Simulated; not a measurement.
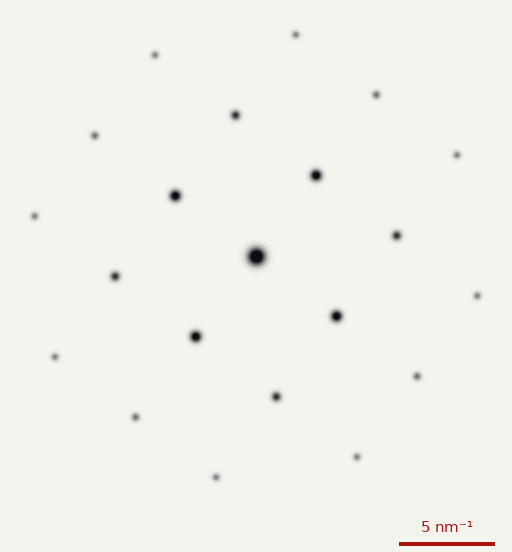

Kinematic zone-axis pattern, calculated for 200 keV electrons with B = 0.5 Å².

Question: Read the repeat vectors of the pattern off the scale bar.

Answer: The spots form a square net with both shortest vectors at d = 1.89 Å, 90.0° apart.

Question: What is the point symmetry of the pattern, intensities included?

Answer: 4mm. A zero-layer kinematic pattern is always centrosymmetric (Friedel's law). A fourfold pattern needs a tetragonal or cubic crystal seen along a 4 or -4 axis.

Question: What was simulated?

Answer: This cannot be fixed from one zone alone; the pattern is [001] of B, space group Pm-3m (No. 221), a = 1.89 Å. The net vectors are 1 0 0 and 0 1 0. Structure: the geometry relaxed with DFT r2SCAN, scalar-relativistic, plane waves, PAW; the starting structure was generated, so it need not be a known form of this composition.

Run time: the r2SCAN cell relaxation behind this took 4.3 min (wall time) on one thread (processor not recorded). The program was a development build.
